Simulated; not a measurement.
Given this structure, the input geometry of an electronic-structure calculation (not necessarily at equilibrium); the starting structure was generated, so it need not be a known form of this composition, written in its standard cell:

```yaml
crystal:
  lattice:
    - [3.65112, 0.00000, 0.00000]
    - [0.00000, 11.99117, 0.00000]
    - [-1.79125, 0.00000, 3.34923]
  atoms:
    - { symbol: La, position: [0.00000, 0.37614, 0.75000] }
    - { symbol: La, position: [0.00000, 0.62386, 0.25000] }
    - { symbol: La, position: [0.50000, 0.87614, 0.75000] }
    - { symbol: La, position: [0.50000, 0.12386, 0.25000] }
```

Q: What does the kinematic electron diffraction pattern along [001] look like at 200 kV (B = 1 Å²)?

A: The spots form a centred rectangular net whose two shortest vectors correspond to d = 6.00 Å and 3.11 Å, 75.0° apart. They are 0 2 0 (weak) and 1 1 0. The pattern has symmetry 2mm. The lattice centring (C) removes all reflections that break h + k = 2n; reflections such as 2 -2 0, 2 2 0 are allowed by the space group alone, but for these atoms absent or too weak to see.

Strongest reflections with d > 1.10 Å, one of each family (|F|² from tabulated Gaussian fits of the electron scattering factors, times a small damping for the curvature of the Ewald sphere):

```csv
hkl,d (Å),I (strongest = 100)
0 4 0,2.998,100
1 1 0,3.109,54
1 3 0,2.507,34
2 0 0,1.610,26
1 5 0,1.923,22
0 8 0,1.499,22
```

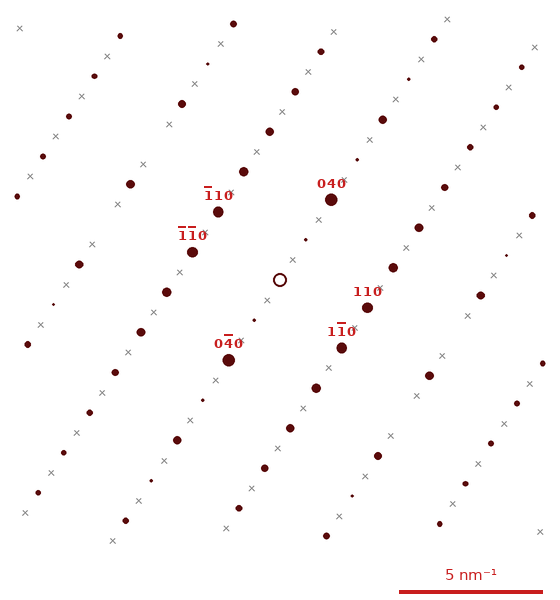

Calculated pattern, seen from the source side with [001] pointing towards the source; crosses mark the places of extinct reflections.

The calculation behind this (2 atoms in its input) took 3 min on 2 threads of Intel Xeon 6975P-C (Granite Rapids), with a peak memory of 2.8 GiB. Command: `dft run input.yaml --threads 2 --pin off --max-ram 6144MiB --backend cpu --events-out ev --progress --plain --runs-dir out`. The host was shared, so the time is rough. The program was a development build.
